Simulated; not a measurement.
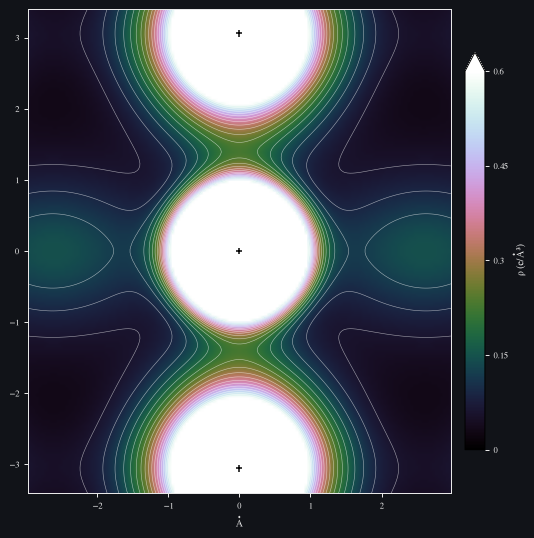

The valence charge density (pseudo) on a plane through atoms (crosses mark nuclei in the plane).

Method: DFT, r2SCAN+rVV10, plane waves, PAW.

Candidates:
A. ZnF$_{2}$, a = 2.94 Å, b = 2.94 Å, c = 9.31 Å, α = 90.00°, β = 90.00°, γ = 120.00°. Space group P6₃/mmc; a structure from a database of computed crystals, not necessarily the ambient phase; started from the MoS2-164 prototype, which need not be the ambient phase.
B. YSb, a = 5.25 Å, b = 5.25 Å, c = 6.12 Å, α = 90.00°, β = 90.00°, γ = 120.00°. Space group P6₃/mmc; started from the h-MgO (five-fold) prototype, which need not be the ambient phase.

Question: Which candidate gave the map?

Answer: Candidate B: YSb on the (100) plane of the conventional cell, which holds Y and Sb. Y–Sb (3.06 Å): ρ at the midpoint is about 0.24 e/Å³.

Wall-clock times: r2SCAN+rVV10 single point (6 atoms), 15 s; r2SCAN+rVV10 relaxation (4 atoms), 52 s. They ran on 2 threads of Arm Neoverse V1. Each time covers all that its run computed. The hosts were shared, and the program was a development build.
